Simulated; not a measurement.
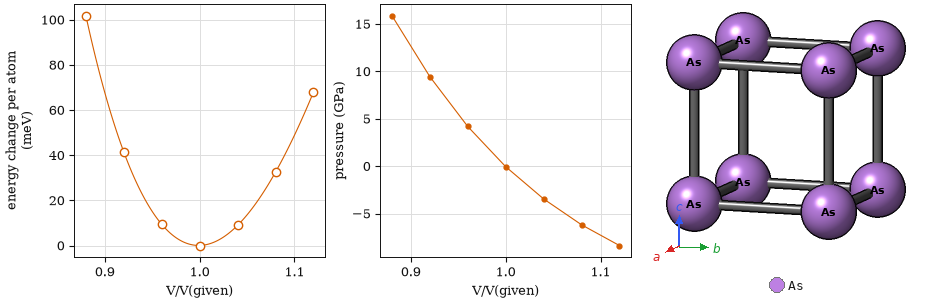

The plot gives the computed energy change per atom and pressure against V/V(given) for As, space group Pm-3m (No. 221). The conventional cell is drawn beside the plot.

The given structure:
```cif
data_structure
_symmetry_space_group_name_H-M 'P 1'
_symmetry_Int_Tables_number 1
_cell_length_a 2.6751
_cell_length_b 2.6751
_cell_length_c 2.6751
_cell_angle_alpha 90.000
_cell_angle_beta 90.000
_cell_angle_gamma 90.000
_cell_volume 19.14
loop_
_atom_site_label
_atom_site_type_symbol
_atom_site_fract_x
_atom_site_fract_y
_atom_site_fract_z
_atom_site_occupancy
As1 As 0.00000 0.00000 0.00000 1
```

Calculation: plane-wave DFT, scalar-relativistic PAW made under PBE with cores redone for the functional, no dispersion; the given relaxed cell is scaled uniformly, energy at zero smearing counts from the unscaled cell, pressure at the given Fermi-Dirac smearing is positive in compression. Level: LDA, no spin polarisation.

- wave cutoff: 420 eV
- smearing width: 0.1 eV
- k mesh: 13×13×13

V(given) is 19.14 Å³/atom.

Question: How stiff is the solid, and where is its volume at rest?

Answer: A third-order Birch–Murnaghan fit gives V0 = 19.12 Å³/atom, B0 = 95.5 GPa and B′ = 4.4.

Question: Read off the course of the pressure.

Answer: It falls from 15.89 GPa at V/V(given) 0.88 to −8.37 GPa at 1.12, and changes sign near 1.00.

Run times: 7 timed runs behind this needed 0.48 to 0.84 s of wall time each (median 0.61 s), on 2 threads (processor not recorded). The program was a development build.
